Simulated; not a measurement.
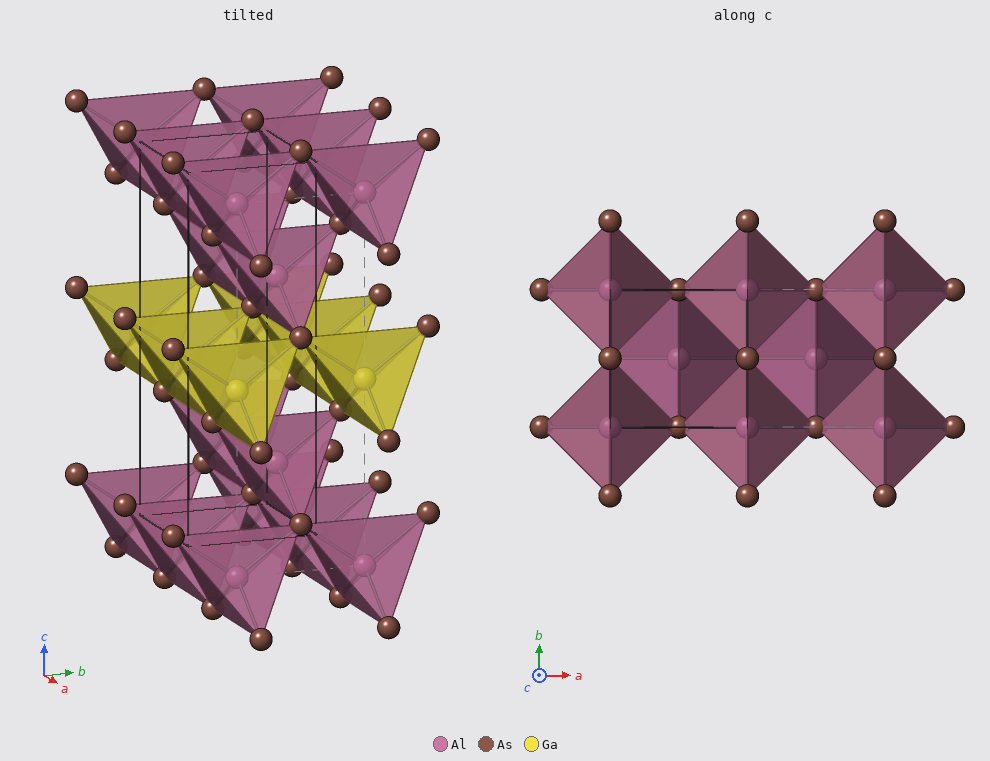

This polyhedral model is shown slightly off an axis and along the c axis. Shown are 2×1×1 repeats of the conventional unit cell, one of them outlined in solid lines. Some neighbours outside the box are added.

Al$_{3}$GaAs$_{4}$, space group P-4m2 (No. 115), a = 4.02 Å, b = 4.02 Å, c = 11.33 Å, α = 90.00°, β = 90.00°, γ = 90.00°.

Electronic-structure method: unnamed code, difference of finished runs, DFT, HSE06, plane waves, PAW. Parameters: plane-wave cutoff 420 eV.

Does it come out as a metal, or with a gap?

A semiconductor at this level, with a gap of 2.07 eV.

Starting structure: a structure type filled with these elements by a generator (whether the compound takes this form wasn't checked). Earlier steps of the study, as a rule a relaxation of our own, may have changed the cell and positions, so they can lie some per cent off the listed ones. It was run through an electronic-structure code as a DFT input.
